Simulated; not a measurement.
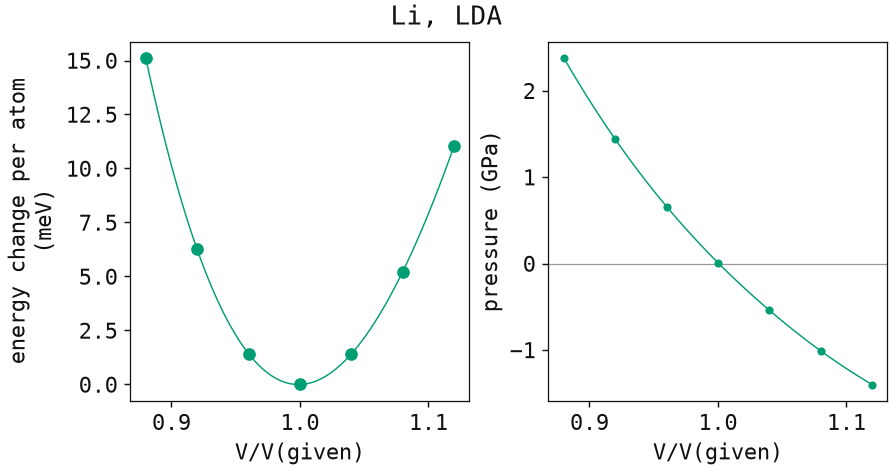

The plot gives the computed energy change per atom and pressure against V/V(given) for Li, space group R-3m (No. 166).

Cell as given: a = 7.502 Å, b = 7.502 Å, c = 7.502 Å, α = 23.07°, β = 23.07°, γ = 23.07°; 3 atoms.

Computed with an electronic-structure code: plane-wave DFT, scalar-relativistic PAW made under PBE with cores redone for the functional, no dispersion; the given relaxed cell is scaled uniformly, energy at zero smearing counts from the unscaled cell, pressure at the given Fermi-Dirac smearing is positive in compression. Level: LDA, no spin polarisation.

wave cutoff 420 eV; smearing width 0.1 eV; k mesh 14×14×14.

V(given) is 18.97 Å³/atom.

What equilibrium volume and bulk modulus follow from the curve?

A third-order Birch–Murnaghan fit gives V0 = 18.95 Å³/atom, B0 = 15 GPa and B′ = 3.3.

Read off the course of the pressure.

It falls from 2.38 GPa at V/V(given) 0.88 to −1.40 GPa at 1.12, and changes sign near 1.00.

Time and hardware: 7 timed runs behind this (inputs of 3 atoms) took 3.7 to 4.9 s of wall time each (median 4.5 s), on 2 threads (processor not recorded). The program was a development build.
